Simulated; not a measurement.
**What a change does: single-point calculation on Co**

System: Co (Fd-3m, 2 atoms in the cell).
Method of run 1: DFT, BLYP, plane waves (420 eV) with PAW, scalar-relativistic, spin-polarised.

Text and figures count atoms from 1; the logs count them from 0 in places.

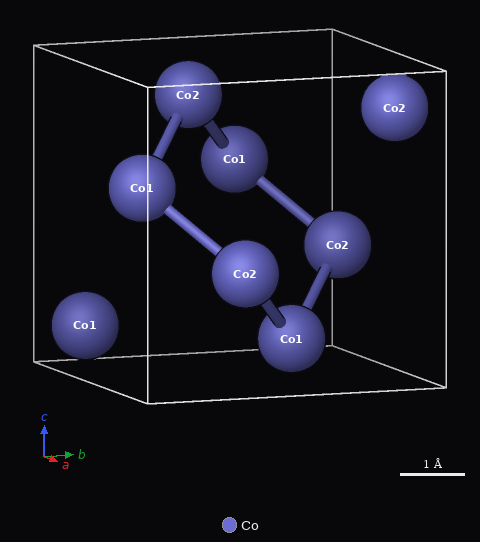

Fig. 1: The structure (ball-and-stick view of the cell 4 times as large as that of the calculation, set on its symmetry axes, seen slightly off an axis; atoms are numbered from 1 in the order of the input).

## The input, run 1
```yaml
crystal:
  lattice:
    - [0.0, 2.5075239787, 2.5075239787]
    - [2.5075239787, 0.0, 2.5075239787]
    - [2.5075239787, 2.5075239787, 0.0]
  atoms:
    - { symbol: Co, position: [0.125, 0.125, 0.125], spin: 1.736 }
    - { symbol: Co, position: [0.875, 0.875, 0.875], spin: 1.736 }
hamiltonian:
  xc: blyp
  pseudopotentials:
    kind: paw
    paw:
      Co: "pseudopotentials/Co.paw"
basis:
  ecutwfc: 420
  fft_grid_basis: typed
kpoints:
  mp_grid: { grid: [12, 12, 12], shift: [0, 0, 0] }
magnetization:
  spin_polarized: true
scf:
  occupations: { method: fermi_dirac, width: 0.05 }
  lower_state_search: "off"
output:
  stress: true
  write_density: true
  write_potential: true
  elf: true
  volumetric_format: npy
```

Hardware: 2 threads of Arm Neoverse V1, 112 GiB of memory available, shared host.

## Output, shortened to warnings, some set-up lines, iterations and results (run 1)
```
Basis set: ecut = 420 eV, 609 PW (Γ), exchange–correlation on 48×48×48 points (8 copies of the dense FFT grid, shifted against one another)
Symmetry: 48 space group operations
k-points: 72 of 1728
Initial density: superposition of atomic densities (chi_scale 0.1, normalization cell)
[...]
SCF iter   1: F=—  HF=-10267.033551 eV  |F-HF|=—  |Δ(HF+E_count)|=         —  Δρ=6.45e-2 (↑6.45e-2 ↓4.11e-2)  dr2=2.90e0  dr2_m=1.24e-1  M=3.096 μB ∫|m|=3.136 μB  β_m=1.00  …
SCF iter   2: F=—  HF=-10266.719075 eV  |F-HF|=—  |Δ(HF+E_count)|=   3.14e-1  Δρ=2.07e-2 (↑2.07e-2 ↓1.87e-2)  dr2=5.44e-1  dr2_m=2.02e-2  M=3.115 μB ∫|m|=3.232 μB  β_m=1.00  …
SCF iter   3: F=—  HF=-10266.633150 eV  |F-HF|=—  |Δ(HF+E_count)|=   8.59e-2  Δρ=1.44e-2 (↑1.44e-2 ↓1.33e-2)  dr2=3.04e-1  dr2_m=4.34e-3  M=3.156 μB ∫|m|=3.291 μB  β_m=1.00  …
SCF iter   4: F=—  HF=-10266.528895 eV  |F-HF|=—  |Δ(HF+E_count)|=   1.04e-1  Δρ=8.09e-3 (↑3.95e-3 ↓8.09e-3)  dr2=2.11e-2  dr2_m=3.22e-3  M=3.198 μB ∫|m|=3.345 μB  β_m=1.00  …
SCF iter   5: F=—  HF=-10266.552085 eV  |F-HF|=—  |Δ(HF+E_count)|=   2.32e-2  Δρ=6.16e-3 (↑3.19e-3 ↓6.16e-3)  dr2=1.44e-2  dr2_m=1.37e-3  M=3.228 μB ∫|m|=3.381 μB  β_m=1.00  …
[... 6 lines ...]
SCF iter  12: F=—  HF=-10266.591946 eV  |F-HF|=—  |Δ(HF+E_count)|=   5.08e-6  Δρ=1.14e-4 (↑1.14e-4 ↓8.59e-5)  dr2=8.79e-6  dr2_m=6.32e-8  M=3.344 μB ∫|m|=3.521 μB  β_m=0.64  …
SCF iter  13: F=—  HF=-10266.591944 eV  |F-HF|=—  |Δ(HF+E_count)|=   2.10e-6  Δρ=2.22e-5 (↑1.40e-5 ↓2.22e-5)  dr2=2.19e-7  dr2_m=3.41e-8  M=3.344 μB ∫|m|=3.521 μB  β_m=0.82  …
SCF iter  14: F=-10266.591944 eV  HF=-10266.591944 eV  |F-HF|=4.66e-8  |Δ(HF+E_count)|=   2.37e-7  Δρ=8.44e-6 (↑8.44e-6 ↓5.26e-6)  dr2=9.11e-8  dr2_m=2.06e-9  M=3.344 μB …
SCF iter  15: F=-10266.591944 eV  HF=-10266.591944 eV  |F-HF|=3.09e-9  |Δ(HF+E_count)|=   1.86e-8  Δρ=2.21e-6 (↑1.84e-6 ↓2.21e-6)  dr2=6.48e-9  dr2_m=1.91e-11  M=3.344 μB …
SCF 1 converged in 15 iterations: F = -10266.591944 eV  dr2 = 6.48e-9
SCF converged after 15 iterations
an eigenvalue changed by more than its tolerance at an iteration that met the thresholds in force, so the SCF went on 1 time: the last check found none over its tolerance
Magnetization: 3.3436 μB (18.6718 up, 15.3282 down)
Absolute magnetization: 3.5226 μB (∫|ρ↑−ρ↓|, with the PAW one-centre terms)
Spin contamination: 0.0564 ħ² per cell (⟨S²⟩ above its minimum at these occupations)
Per-site moments (μB) at R_I (Å): [(1.6733189655804905, 0.8957765297880421), (1.6733189655804908, 0.8957765297880421)]
Free energy (F): -10266.591944 eV
Harris-Foulkes:  -10266.591944 eV  (|F-HF|=3.09e-9)
Internal energy: -10266.573179 eV  (E = F + TS)
E sigma→0 (E₀):  -10266.582561 eV
Entropy (-TS):   -0.018765 eV (-9.382 meV/atom)
Fermi energy:    11.859094 eV
--- Per-component energies (eV) ---
  E_band       = -708.403305
  E_kinetic    = 911.301242
  E_local      = -7359.321407  (includes V_loc(G=0)·N_el)
  E_nonlocal   = 914.549802
  E_hartree    = 3110.210631
  E_xc         = -313.069744
  E_vxc        = -402.193782  (∫ρ·V_xc dr)
  E_paw        = -3060.281431  (= ΣΔE_a)
  E_vpaw       = -993.168184  (= ΣTr[D̂ρ^β])
  E_aug_tail   = 0.000111  (compensation charges beyond the density's cutoff)
  E_ewald      = -4469.976562
  E_core_change = 0.014181  (= ΣΔE_core)
  E_smearing   = -0.018765  (= −TS)
  E_closure    = 0.000000  (closes the sum)
  Σ components = -10266.591944   (vs F -10266.591944, Δ=0.00e0)
--- Stress (GPa, compression-positive) ---
        9.044163      -0.000000       0.000000
       -0.000000       9.044163       0.000000
        0.000000      -0.000000       9.044163
  P = ⅓ Tr σ = 9.0442 GPa (90.442 kbar)
```

The input of run 2 differs as follows (lines with − go, lines with + come):
```diff
-    - [0.0, 2.5075239787, 2.5075239787]
-    - [2.5075239787, 0.0, 2.5075239787]
-    - [2.5075239787, 2.5075239787, 0.0]
+    - [0.0, 2.4706432687, 2.4706432687]
+    - [2.4706432687, 0.0, 2.4706432687]
+    - [2.4706432687, 2.4706432687, 0.0]
```

How does run 2 compare with run 1?

With the same functional and potentials, run 2 lies 50.6 meV per atom higher. The net moment of the cell goes from 3.34 to 3.18 μB. The pressure goes from 9.04 to 14.69 GPa. The volume per atom goes from 15.77 to 15.08 Å³. The cell is scaled evenly with the atoms at fixed fractional positions, so −ΔP/Δ ln V estimates the bulk modulus midway between the two volumes: about 130 GPa. The SCF takes 22 iterations against 15.

## Output, shortened to warnings, some set-up lines, iterations and results (run 2)
```
Basis set: ecut = 420 eV, 609 PW (Γ), exchange–correlation on 48×48×48 points (8 copies of the dense FFT grid, shifted against one another)
Symmetry: 48 space group operations
k-points: 72 of 1728
Initial density: superposition of atomic densities (chi_scale 0.1, normalization cell)
[...]
SCF iter   1: F=—  HF=-10266.918129 eV  |F-HF|=—  |Δ(HF+E_count)|=         —  Δρ=6.18e-2 (↑6.18e-2 ↓4.33e-2)  dr2=2.75e0  dr2_m=1.06e-1  M=3.046 μB ∫|m|=3.083 μB  β_m=0.30  …
SCF iter   2: F=—  HF=-10266.619512 eV  |F-HF|=—  |Δ(HF+E_count)|=   2.99e-1  Δρ=2.45e-2 (↑1.99e-2 ↓2.45e-2)  dr2=5.56e-1  dr2_m=4.34e-2  M=3.024 μB ∫|m|=3.071 μB  β_m=0.30  …
SCF iter   3: F=—  HF=-10266.556747 eV  |F-HF|=—  |Δ(HF+E_count)|=   6.28e-2  Δρ=1.85e-2 (↑1.41e-2 ↓1.85e-2)  dr2=3.01e-1  dr2_m=2.34e-2  M=3.015 μB ∫|m|=3.082 μB  β_m=0.30  …
SCF iter   4: F=—  HF=-10266.449328 eV  |F-HF|=—  |Δ(HF+E_count)|=   1.07e-1  Δρ=9.93e-3 (↑7.15e-3 ↓9.93e-3)  dr2=1.94e-2  dr2_m=1.26e-2  M=2.997 μB ∫|m|=3.085 μB  β_m=0.30  …
SCF iter   5: F=—  HF=-10266.467949 eV  |F-HF|=—  |Δ(HF+E_count)|=   1.86e-2  Δρ=8.12e-3 (↑5.28e-3 ↓8.12e-3)  dr2=1.40e-2  dr2_m=7.35e-3  M=2.996 μB ∫|m|=3.098 μB  β_m=1.00  …
[... 13 lines ...]
SCF iter  19: F=—  HF=-10266.490474 eV  |F-HF|=—  |Δ(HF+E_count)|=   1.72e-4  Δρ=3.36e-4 (↑1.75e-4 ↓3.36e-4)  dr2=4.98e-6  dr2_m=1.79e-5  M=3.150 μB ∫|m|=3.302 μB  β_m=0.41  …
SCF iter  20: F=—  HF=-10266.490629 eV  |F-HF|=—  |Δ(HF+E_count)|=   1.54e-4  Δρ=6.62e-5 (↑6.62e-5 ↓5.00e-5)  dr2=3.23e-7  dr2_m=9.03e-7  M=3.179 μB ∫|m|=3.335 μB  β_m=0.71  …
SCF iter  21: F=-10266.490705 eV  HF=-10266.490705 eV  |F-HF|=2.11e-8  |Δ(HF+E_count)|=   7.63e-5  Δρ=1.84e-5 (↑1.72e-5 ↓1.84e-5)  dr2=8.78e-8  dr2_m=7.49e-8  M=3.178 μB …
SCF iter  22: F=-10266.490705 eV  HF=-10266.490705 eV  |F-HF|=3.65e-9  |Δ(HF+E_count)|=   6.72e-8  Δρ=5.90e-6 (↑5.90e-6 ↓5.78e-6)  dr2=1.41e-8  dr2_m=7.22e-9  M=3.179 μB …
SCF 1 converged in 22 iterations: F = -10266.490705 eV  dr2 = 1.41e-8
SCF converged after 22 iterations
Magnetization: 3.1788 μB (18.5894 up, 15.4106 down)
Absolute magnetization: 3.3360 μB (∫|ρ↑−ρ↓|, with the PAW one-centre terms)
Spin contamination: 0.0487 ħ² per cell (⟨S²⟩ above its minimum at these occupations)
Per-site moments (μB) at R_I (Å): [(1.5844391292031106, 0.8826014316830793), (1.5844391292031104, 0.8826014316830793)]
Free energy (F): -10266.490705 eV
Harris-Foulkes:  -10266.490705 eV  (|F-HF|=3.65e-9)
Internal energy: -10266.466595 eV  (E = F + TS)
E sigma→0 (E₀):  -10266.478650 eV
Entropy (-TS):   -0.024109 eV (-12.055 meV/atom)
Fermi energy:    12.567170 eV
--- Per-component energies (eV) ---
  E_band       = -685.569901
  E_kinetic    = 913.430071
  E_local      = -7250.795301  (includes V_loc(G=0)·N_el)
  E_nonlocal   = 915.098119
  E_hartree    = 3067.213370
  E_xc         = -313.723000
  E_vxc        = -403.095303  (∫ρ·V_xc dr)
  E_paw        = -3061.001682  (= ΣΔE_a)
  E_vpaw       = -994.639791  (= ΣTr[D̂ρ^β])
  E_aug_tail   = 0.000113  (compensation charges beyond the density's cutoff)
  E_ewald      = -4536.702467
  E_core_change = 0.014181  (= ΣΔE_core)
  E_smearing   = -0.024109  (= −TS)
  E_closure    = 0.000000  (closes the sum)
  Σ components = -10266.490705   (vs F -10266.490705, Δ=0.00e0)
--- Stress (GPa, compression-positive) ---
       14.688531      -0.000000       0.000000
       -0.000000      14.688531       0.000000
       -0.000000       0.000000      14.688531
  P = ⅓ Tr σ = 14.6885 GPa (146.885 kbar)
```

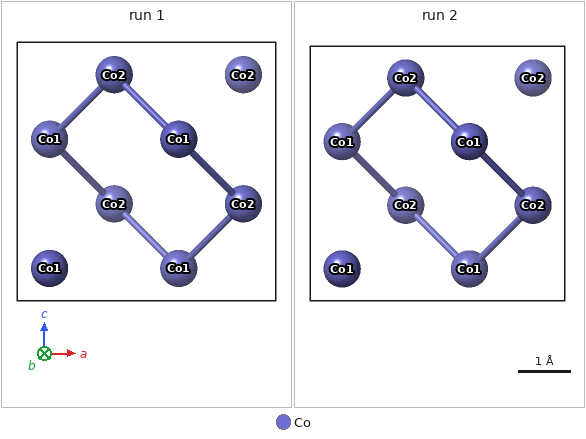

Fig. 2: The two input geometries at one scale (ball-and-stick view of the cell 4 times as large as that of the calculation, set on its symmetry axes, along the b axis). The atoms keep their places relative to the cell (all moves are under 0.005 Å). The volume changes by −4.3 %, with a = b = c 5.015 → 4.941 Å (−1.5 %). Among the contacts that change: Co1–Co2 2.172 → 2.140 Å.

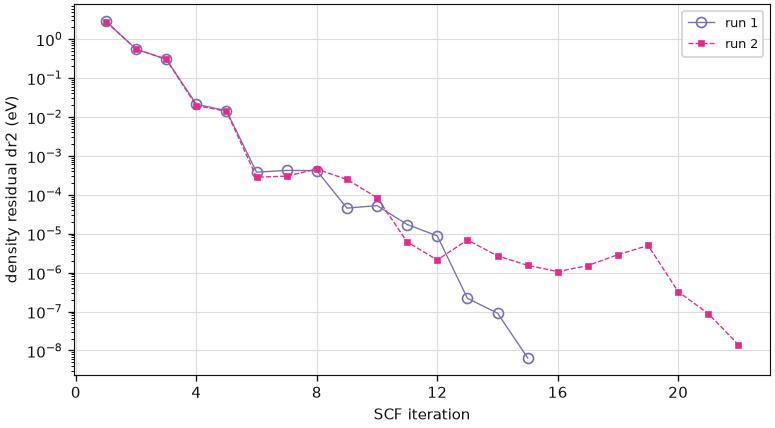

Fig. 3: Convergence of the two runs: density residual dr2 against the SCF iteration. Run 1 takes 15 iterations in all, and run 2 takes 22.

## The two runs side by side

```csv
quantity,run 1,run 2
outcome,converged,converged
free energy per atom (eV),−5133.2960,−5133.2454
"energy per atom, smearing taken to zero (eV)",−5133.2913,−5133.2393
net moment of the cell (μB),3.34,3.18
absolute moment of the cell (μB),3.52,3.34
pressure (GPa),9.04,14.69
volume per atom (Å³),15.77,15.08
SCF iterations,15,22
irreducible k-points,72,72
plane waves at Γ,609,609
wall time (shared host),6.5 s,7.8 s
```

For run 1: The cell is under a pressure of 9.0 GPa at this level, so it is not at its volume of zero pressure. For run 2: The cell is under a pressure of 14.7 GPa at this level, so it is not at its volume of zero pressure.
